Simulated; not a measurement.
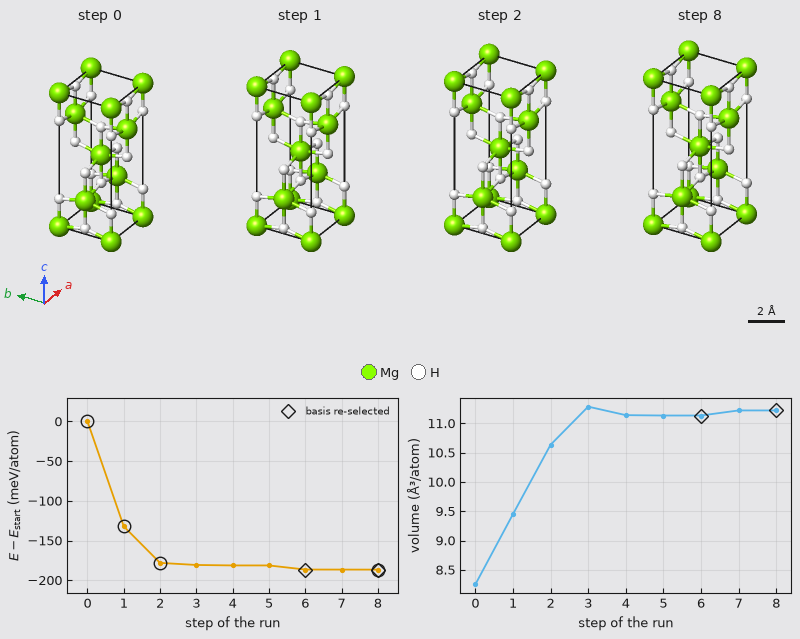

Frames of a relaxation of a crystal of MgH2 (built on the anatase type), marked on the history of the run. Style: ball-and-stick. Shown: the conventional cell (2 times the calculation's cell), from a free direction. Lengths and directions refer to the drawn axes.

The calculation used DFT, PBEsol, plane waves, PAW.

Input
```yaml
crystal:
  lattice:
    - [-1.70205221, 1.70205221, 4.2721510471]
    - [1.70205221, -1.70205221, 4.2721510471]
    - [1.70205221, 1.70205221, -4.2721510471]
  atoms:
    - { symbol: Mg, position: [0.75, 0.25, 0.5] }
    - { symbol: Mg, position: [0.0, 0.0, 0.0] }
    - { symbol: H, position: [0.542, 0.042, 0.5] }
    - { symbol: H, position: [0.792, 0.792, 0.0] }
    - { symbol: H, position: [0.208, 0.208, 0.0] }
    - { symbol: H, position: [0.958, 0.458, 0.5] }
kpoints:
  mp_grid: { grid: [8, 8, 8] }
hamiltonian:
  xc: pbesol
scf:
  occupations: { method: fermi_dirac, width: 0.03 }
relax:
  f_tol: 0.01
  cell: {}
  max_steps: 120
```

Launched with:
```bash
dft run input.yaml --threads 2 --pin off --max-ram 2211MiB --backend cpu --events-out ev --progress --plain --runs-dir out
```

What happens along the run?

The largest moves relative to the cell, 0.035 Å, are those of H3, H4, H5 and H6. H6 goes along +c. Mg stays in place. The volume changes by +36.0 %, with a = b 3.404 → 3.797 Å (+11.5 %), c 8.544 → 9.341 Å (+9.3 %). Among the contacts that change: Mg1–Mg2 2.731 → 3.010 Å, Mg1–H3 1.777 → 1.978 Å, Mg1–H4 1.739 → 1.932 Å. Among the angles between lasting bonds that change: Mg2–H6–Mg2 156.2° → 158.7°, H3–Mg2–H3 156.2° → 158.7°. The space group stays I4_1/amd (No. 141). Over 6 accepted moves (8 points after the start) the energy falls by 187 meV per atom. Largest force component: 0.49 eV/Å at the start, 0.0014 eV/Å at the end. The pressure goes from 24.83 to 0.01 GPa. The SCF was repeated twice at an unchanged geometry on a basis and grid sized afresh for the cell, which shifted the energy by 5.2 meV per atom at most. Cost: 31 s on 2 threads of Intel(R) Xeon(R) Processor @ 2.50GHz (Skylake/Cascade Lake), on a shared host, peak memory 0.38 GiB. Energy changes below include the shifts from bases selected anew. From step 0 to 1: H atoms move most (0.03 Å), volume +14.5 %, energy −132 meV per atom. From step 1 to 2: volume +12.5 %, energy −45.9 meV per atom. From step 2 to 8: volume +5.5 %, energy −8.5 meV per atom.
